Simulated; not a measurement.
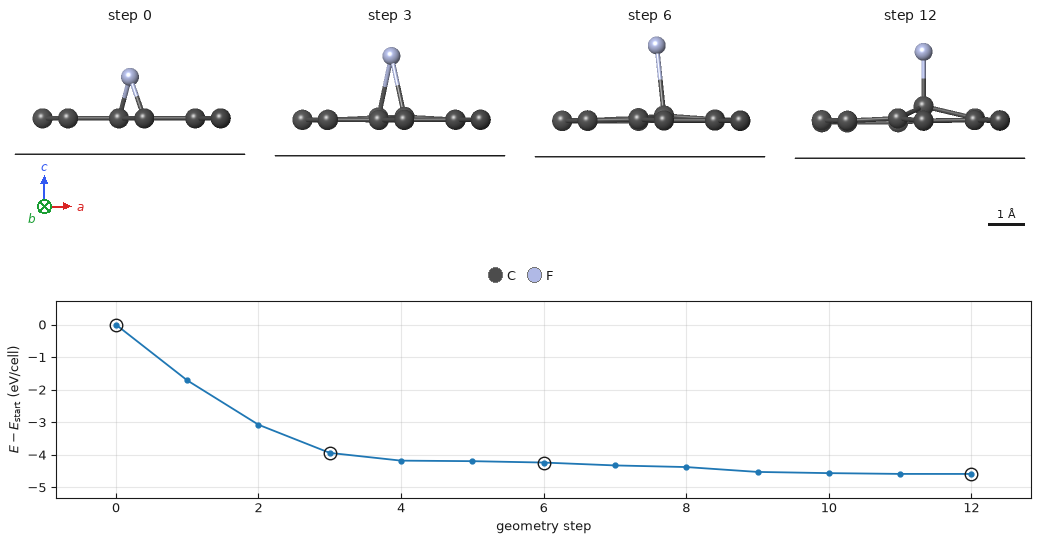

Frames of a relaxation of a slab of composition C₁₈F, marked on the history of the run. The picture is a ball-and-stick view of the cell of the calculation, outlined in the plane, without the vacuum (origin shifted), seen along the b axis.

It is F on graphene monolayer, set down by a guess. The run was meant to prepare an end point of a later path (adatom hop) calculation, from a guessed geometry; whether the relaxed structure still is that end point isn't judged here.

These are results of an electronic-structure code, DFT PBEsol, scalar-relativistic, plane waves, PAW, not measurements. Set-up: plane-wave cutoff 420 eV; k-point mesh 2 × 2 × 1; occupations fermi dirac; smearing width 0.05 eV; collinear spin; atoms relaxed in a fixed cell; force threshold 0.03 eV/Å; at most 60 steps.

> Describe the path.

The atom that moves furthest relative to the structure's centre is the F atom (0.97 Å at 43° to the normal (+c side)). By element the largest moves are F 0.97 Å, C 0.34 Å. The cell doesn't change. Among the contacts that change: C–F 1.368 → 2.352 Å, C–F 1.357 → 1.522 Å, C–C 1.424 → 1.477 Å, C–C 1.424 → 1.414 Å. Among the angles between lasting bonds that change: C–C–F 58.9° → 103.3°, C–C–C 120.0° → 114.9°, C–C–F 107.3° → 103.3°. After 12 geometry steps the energy has fallen by 4.587 eV per cell of the calculation. Largest force component: 13 eV/Å at the start, 0.025 eV/Å at the end. The program noted that the starting moments weren't kept. From step 0 to 3: the F atom moves most (0.59 Å), energy −3.940 eV per cell of the calculation. From step 3 to 6: the F atom moves most (0.40 Å), energy −0.297 eV per cell of the calculation. From step 6 to 12: the F atom moves most (0.43 Å), energy −0.350 eV per cell of the calculation.

```tsv
step	E − E(0), meV/atom	largest force component, eV/Å
0	0.00	13.2429
1	-90.08	8.6022
2	-161.82	5.0294
3	-207.36	1.9252
4	-219.88	0.2602
5	-220.74	0.1596
6	-222.98	0.5202
7	-227.62	0.7761
8	-230.27	0.8529
9	-238.14	0.8242
10	-240.08	0.6143
11	-241.35	0.1041
12	-241.40	0.0252
```

Limits of the set-up: the k-point mesh may be coarse for a cell with partly filled bands; the periodic images lie only 7.4 Å apart, so the values are limited by the cell's size.

Timing: the PBEsol relaxation behind this (19 atoms in its input) needed 2.1 min on 2 threads of Intel Xeon Platinum 8259CL (Skylake/Cascade Lake), with a peak memory of 1 GiB. The command was `dft run input.yaml --threads 2 --pin off --max-ram 5120MiB --backend cpu --events-out ev --progress --plain --runs-dir out`. The host was shared, and the program was a development build.
